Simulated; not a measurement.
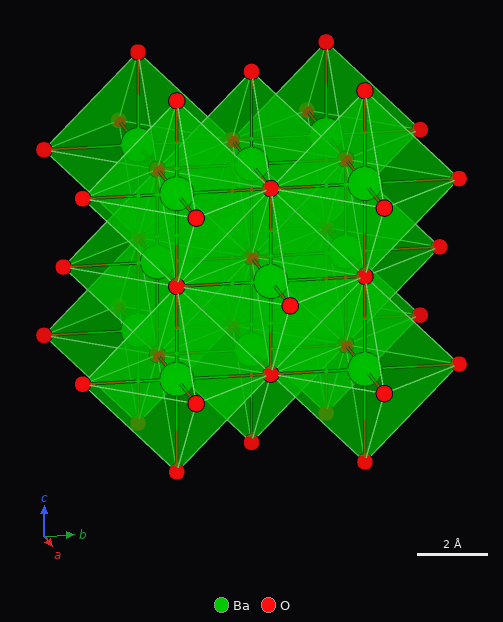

The input geometry (polyhedral view of the cell 4 times as large as that of the calculation, set on its symmetry axes, seen slightly off an axis; polyhedra are completed across the faces of the cell).

BaO: single-point calculation

BaO (Fm-3m, 2 atoms in the cell), computed with DFT, PBEsol, plane waves, PAW, no spin polarisation.

The structure was built on a prototype by a generator. The geometry comes from this level: r2SCAN. It belongs to a series of runs on one base structure; here: basis.ecutwfc = 200.

### What the program printed
```
Warning: basis.ecutwfc = 200 eV is below the records' recommended 420 eV, and the density's cutoff is lower with it unless basis.ecutrho_ratio is high enough to keep the records' density cutoff: compare with a run at a higher cutoff
scf.n_extra_bands = 4 over 8 filled bands (N_el = 16.0): the run solves 12 bands
Engine: dft, x86_64-unknown-linux-gnu
Pseudopotentials: kind: paw
Pseudopotential: Ba, paw, valence charge 10, recommended cutoff 420 eV (normal), Ba.paw
Pseudopotential: O, paw, valence charge 6, recommended cutoff 420 eV (normal), O.paw
Functional definition: PBEsol
  exchange = pbesol_x
  correlation = pbesol_c
Crystal: 2 atoms, lattice volume = 42.597 Å³
Basis set: ecut = 200 eV, 283 PW (Γ), exchange–correlation on 40×40×40 points (8 copies of the dense FFT grid, shifted against one another)
Bands: 12, of which v1, the nominal top of the filled ones, is band 8 counted from 1 (7 counted from 0)
Symmetry: 48 space group operations
Space group: Fm-3m (ITA 225), of the structure as read, at distance tolerance 3.5e-5 Å
k-points: 16 of 216
Non-local potential: Ba, projectors of the file, l = 0: 3, l = 1: 2, l = 2: 2, l = 3: 2
Non-local potential: O, projectors of the file, l = 0: 2, l = 1: 2, l = 2: 1
PAW form: soft (Blöchl's): semilocal exchange-correlation on the pseudo side does not see the compensation charge
PAW frozen core: Ba, regenerated for the run's functional, and the local potential with it (the file was generated under x = pbe(κ = 0.804, μ = 0.2195149727645171), c = pbe(β = 0.06672455060314922))
PAW frozen core: O, regenerated for the run's functional, and the local potential with it (the file was generated under x = pbe(κ = 0.804, μ = 0.2195149727645171), c = pbe(β = 0.06672455060314922))
PAW one-centre angular grid: Ba, 194 points (default); XC on 64 Gauss nodes
PAW one-centre angular grid: O, 110 points (default); XC on 64 Gauss nodes
Initial density: superposition of atomic densities (neutral atoms: chi_scale 0, normalization atom), corrected by the library's trained network
Initial wavefunctions: pseudopotential atomic-orbital guess
Functional: x = pbesol(κ = 0.804, μ = 0.12345679012345678), c = pbesol(β = 0.046)
SCF iter   1: F=—  HF=-6420.063795 eV  |F-HF|=—  |Δ(HF+E_count)|=         —  Δρ=1.19e-1  dr2=3.88e0  ethr=1.77e-3  ⟨swp⟩=4.9  Hψ=1042  notcnv=0  defer=21
preconditioner: auto → none  [insulator: Δε(μ)=0.476 eV  Ē_g=12.960 eV  n_scr=14 (ndim 8)  ℏωp=21.3 eV  f_vac=0.000  ε∞_Penn≈3.7]
SCF iter   2: F=—  HF=-6420.046922 eV  |F-HF|=—  |Δ(HF+E_count)|=   1.69e-2  Δρ=8.46e-2  dr2=3.68e0  ethr=1.77e-3  ⟨swp⟩=3.0  Hψ=552  notcnv=0  defer=22
SCF iter   3: F=—  HF=-6419.170010 eV  |F-HF|=—  |Δ(HF+E_count)|=   8.77e-1  Δρ=2.53e-2  dr2=8.32e-2  ethr=1.77e-3  ⟨swp⟩=2.2  Hψ=352  notcnv=0  defer=25
SCF iter   4: F=—  HF=-6419.160531 eV  |F-HF|=—  |Δ(HF+E_count)|=   9.48e-3  Δρ=8.48e-3  dr2=5.16e-2  ethr=5.20e-4  ⟨swp⟩=2.3  Hψ=385  notcnv=0  defer=27
SCF iter   5: F=—  HF=-6419.149387 eV  |F-HF|=—  |Δ(HF+E_count)|=   1.11e-2  Δρ=1.89e-3  dr2=2.87e-3  ethr=3.22e-4  ⟨swp⟩=2.2  Hψ=250  notcnv=0  defer=8
SCF iter   6: F=—  HF=-6419.148940 eV  |F-HF|=—  |Δ(HF+E_count)|=   4.47e-4  Δρ=8.97e-4  dr2=6.20e-4  ethr=1.79e-5  ⟨swp⟩=1.3  Hψ=206  notcnv=0  defer=15
SCF iter   7: F=—  HF=-6419.148809 eV  |F-HF|=—  |Δ(HF+E_count)|=   1.31e-4  Δρ=1.87e-5  dr2=2.36e-7  ethr=3.87e-6  ⟨swp⟩=2.0  Hψ=240  notcnv=0  defer=12
SCF iter   8: F=—  HF=-6419.148849 eV  |F-HF|=—  |Δ(HF+E_count)|=   3.96e-5  Δρ=4.92e-6  dr2=1.48e-8  ethr=6.25e-10  ⟨swp⟩=5.8  Hψ=1065  notcnv=0
SCF iter   9: F=-6419.148849 eV  HF=-6419.148849 eV  |F-HF|=1.01e-10  |Δ(HF+E_count)|=  1.09e-11  Δρ=7.76e-7  dr2=1.54e-10  ethr=9.28e-11  ⟨swp⟩=1.9  Hψ=572  notcnv=0
SCF 1 converged in 9 iterations: F = -6419.148849 eV  dr2 = 1.54e-10
  greatest PAW one-centre occupation: 0.975 electrons in one spin orbital (limit 2), on the Ba atom at site 0 (counted from 0), in its partial waves of l = 0
```

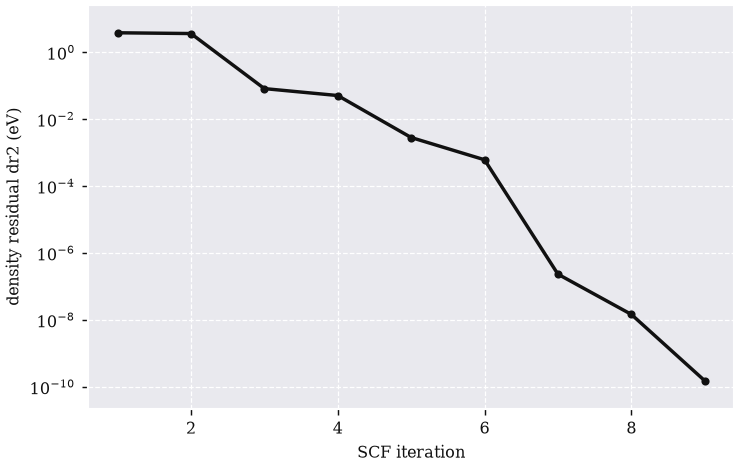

Convergence of the self-consistent field: density residual dr2 against the SCF iteration. The residual falls at every step.

```
SCF converged after 9 iterations
Free energy (F): -6419.148849 eV
Harris-Foulkes:  -6419.148849 eV  (|F-HF|=1.01e-10)
Internal energy: -6419.148849 eV  (E = F + TS)
E sigma→0 (E₀):  -6419.148849 eV
Fermi energy:    8.761249 eV
--- Per-component energies (eV) ---
  E_band       = -19.087603
  E_kinetic    = 356.611855
  E_local      = -547.545916  (includes V_loc(G=0)·N_el)
  E_nonlocal   = 92.730617
  E_hartree    = 190.920099
  E_xc         = -245.682511
  E_vxc        = -236.837905  (∫ρ·V_xc dr)
  E_paw        = -5286.771157  (= ΣΔE_a)
  E_vpaw       = -65.906604  (= ΣTr[D̂ρ^β])
  E_aug_tail   = 0.019903  (compensation charges beyond the density's cutoff)
  E_ewald      = -979.618460
  E_core_change = 0.186721  (= ΣΔE_core)
  E_smearing   = -0.000000  (= −TS)
  E_closure    = -0.000000  (closes the sum)
  Σ components = -6419.148849   (vs F -6419.148849, Δ=0.00e0)
--- Forces (eV/Å), atoms counted from 1 ---
  atom   1  Ba    -0.00000000     0.00000000    -0.00000000
  atom   2  O      0.00000000    -0.00000000    -0.00000000
  max |Σ_I F_I| component: 2.94e-29 eV/Å
--- Stress (GPa, compression-positive) ---
        0.166365      -0.000000      -0.000000
       -0.000000       0.166365      -0.000000
       -0.000000       0.000000       0.166365
  P = ⅓ Tr σ = 0.1664 GPa (1.664 kbar)
--- Band table (eV; the first three rows and the last of 16) ---
  k-point 0: bands = ["-17.3026", "-7.7758", "-1.8586", "-1.8586", "-1.8586", "7.8919", "7.8919", "7.8919", "11.7057", "13.1358", "13.1358", "13.1358"]
  k-point 1: bands = ["-17.2246", "-7.8974", "-1.9795", "-1.8815", "-1.8815", "7.3721", "7.7418", "7.7418", "12.6664", "13.0001", "13.6232", "13.6232"]
  k-point 2: bands = ["-17.0977", "-8.1926", "-2.2115", "-1.9465", "-1.9465", "6.7480", "7.0550", "7.0550", "13.0168", "14.8062", "14.8062", "15.0896"]
  k-point 15: bands = ["-16.9183", "-8.0376", "-3.1512", "-2.6946", "-2.1110", "7.4246", "8.2136", "8.4767", "11.6610", "14.5391", "14.9362", "18.0210"]
```

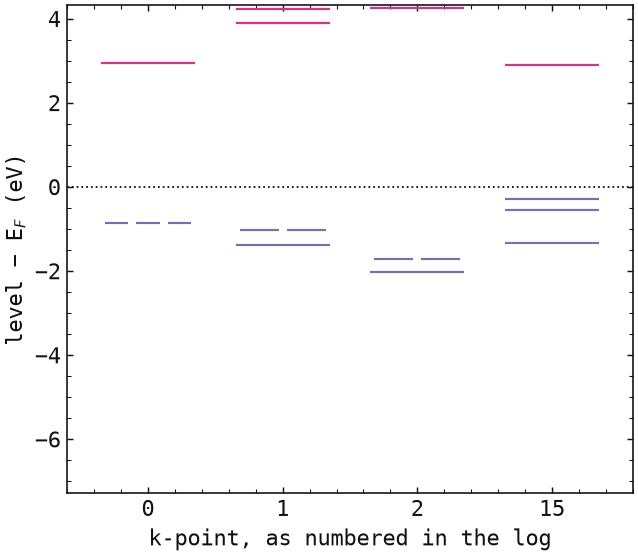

Kohn–Sham levels near the Fermi level (dotted) at the few k-points that the log prints; levels within 0.02 eV of each other stand side by side. Among these points the highest filled and lowest empty levels are 3.18 eV apart; the gap on the full mesh, 1.63 eV, has an edge at a point that isn't printed.

The run was set up as follows.

### Input file
```yaml
crystal:
  lattice:
    - [0.0, 2.771942684, 2.771942684]
    - [2.771942684, 0.0, 2.771942684]
    - [2.771942684, 2.771942684, 0.0]
  atoms:
    - { symbol: Ba, position: [0.0, 0.0, 0.0] }
    - { symbol: O, position: [0.5, 0.5, 0.5] }
kpoints:
  mp_grid: { grid: [6, 6, 6] }
hamiltonian:
  xc: pbesol
scf:
  occupations: { method: fixed }
  n_extra_bands: 4
output:
  forces: true
  stress: true
  eigenvalues: true
basis:
  ecutwfc: 200
```

Launch command:
```bash
dft run input.yaml --threads 4 --pin off --max-ram 3686MiB --backend cpu --events-out ev --progress --plain --runs-dir out
```

### Key numbers

| quantity | value |
| --- | --- |
| outcome | converged |
| space group (tolerance 0.01 Å) | Fm-3m (225) |
| electrons treated | 16 |
| free energy | −6419.1488 eV |
| Fermi energy | 8.761 eV |
| gap on the k-point mesh | 1.63 eV |
| pressure | 0.17 GPa |
| largest force (length of the vector) | under 0.001 eV/Å |
| hardware | 4 threads of an x86-64 CPU, shared host |
| wall time | 0.75 s (CPU time 1.4 s) |
| peak memory | 0.29 GiB |

### Remarks

Settings noted for this run: basis.ecutwfc = 200. Warnings of the run: the cutoff is below the recommended one.
